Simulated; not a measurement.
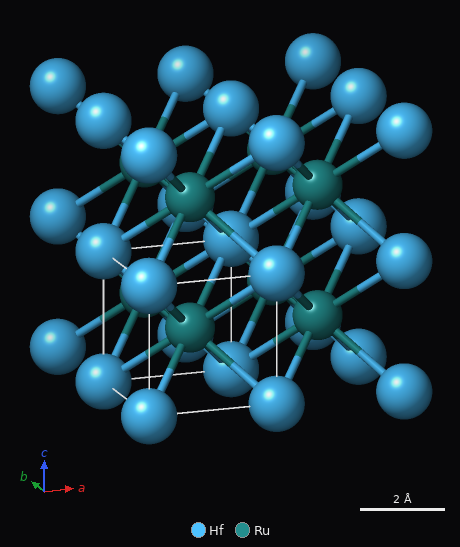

The starting point is crystalline HfRu (built on the CsCl type). A ball-and-stick model of the cell of the calculation, repeated 2 × 2 × 2 with one cell outlined, seen slightly off an axis.

Level of theory: DFT PBE, scalar-relativistic, plane waves, PAW. Set-up: plane-wave cutoff 420 eV; k-point mesh 10 × 10 × 10; occupations gaussian; smearing width 0.05 eV; no spin polarisation.

The variant: The cell is strained by +1.7 % along [0 2 3], −0.1 % along [2 −3 2], −1.1 % roughly along [3 2 −1] (volume +0.5 %) and atoms are displaced by 0.05 Å relative to the cell: Hf 0.05 Å roughly along [−1 −2 0], Ru 0.05 Å roughly along [1 2 0]. No relaxation follows.

Q: What does the calculation give for the changed structure?

A: The energy rises by 19.8 meV per atom. Pressure: 0.0 GPa before, −0.2 GPa after. The principal stresses (compression positive) are 2.6 GPa roughly along [3 1 0], −3.2 GPa along [0 2 3], none along the third axis. The largest forces, 0.63 eV/Å, act on Hf and Ru; on the Hf atom it points roughly along [2 3 −1]. The forces point straight back along the displacements (cosine −1.00). Among the bonded contacts that change: Hf–Ru 2.812 → 2.708 to 2.895 Å. The space group (tolerance 0.01 Å) goes from Pm-3m (No. 221) to P1 (No. 1).

Drawn alike, the variant:

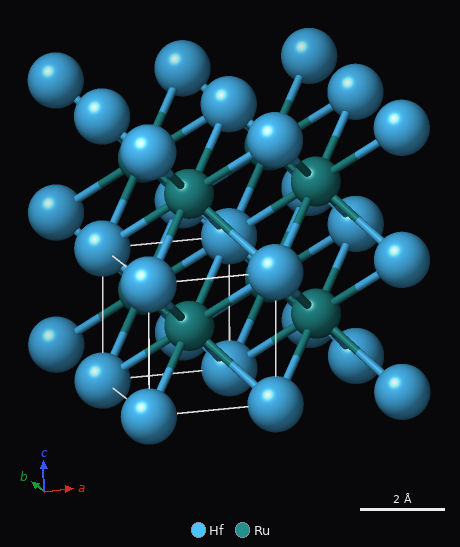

Run times: of two timed runs behind this (PBE single point; inputs of 2 atoms), the shorter took 1.8 s of wall time and the longer 24 s, on 2 threads of Arm Neoverse V1. Launch command: `dft run input.yaml --threads 2 --pin off --max-ram 2662MiB --backend cpu --events-out ev --progress --plain --runs-dir out`. The hosts were shared, so the times are rough. The program was a development build.
